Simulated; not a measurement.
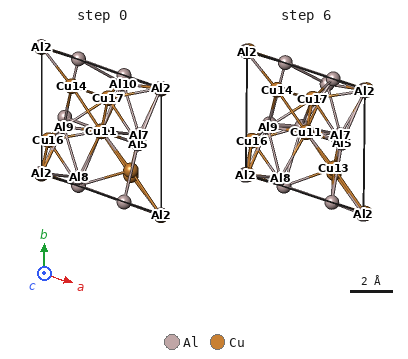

The structure of crystalline Al$_{10}$Cu$_{7}$ (a generated structure, set up in P1) (coarse preliminary run) before (left) and after (right) a relaxation, at one scale.

A ball-and-stick model of the cell of the calculation (origin shifted), seen along the c axis.

Case: 3 of 10 Cu atoms taken out at random.

Level of theory: DFT r2SCAN, scalar-relativistic, plane waves, PAW. (plane-wave cutoff 500 eV; k-point mesh 2 × 2 × 2; occupations gaussian; smearing width 0.1 eV; mesh shifted by (0.5, 0.5, 0.5); no spin polarisation; cell and atoms relaxed; force threshold 0.04 eV/Å; at most 50 steps)

> Summarise the run.

After 5 accepted moves (6 points after the start) the energy has fallen by 40.3 meV per atom. Largest force component: 0.76 eV/Å at the start, 0.0062 eV/Å at the end. Pressure: −4.34 GPa at the start and −0.01 GPa at the end. At 1 point the geometry stayed and the basis and grid were re-selected for the new cell (energy shift of 0.1 meV per atom at most each time). The largest move relative to the cell is that of an Al atom, 0.29 Å along [−3 3 −1]. By element the largest moves are Al 0.29 Å, Cu 0.12 Å. The volume changes by −4.9 %, with a 6.321 → 6.191 Å (−2.1 %), b 6.331 → 6.193 Å (−2.2 %), c 7.965 → 7.862 Å (−1.3 %), α 107.6° → 108.4°, β 107.4° → 107.1°, γ 102.0° → 100.6°. Some distances before and after: Al–Al 3.071 → 2.848 Å, Al–Cu 2.746 → 2.551 Å, Al–Al 2.892 → 2.706 Å, Al–Al 2.882 → 3.050 Å. The space group stays P1 (No. 1).

Limits of the set-up: the k-point mesh is coarse for a cell with partly filled bands.

Cost: a run of the r2SCAN cell relaxation behind this (17 atoms in its input) took 2 min of wall time on 4 threads of Intel Xeon Platinum 8488C (Sapphire Rapids), with a peak memory of 1.3 GiB. Launch command: `dft run input.yaml --threads 4 --pin off --max-ram 9216MiB --backend cpu --events-out ev --progress --plain --runs-dir out`. The host was shared, and the program was a development build.
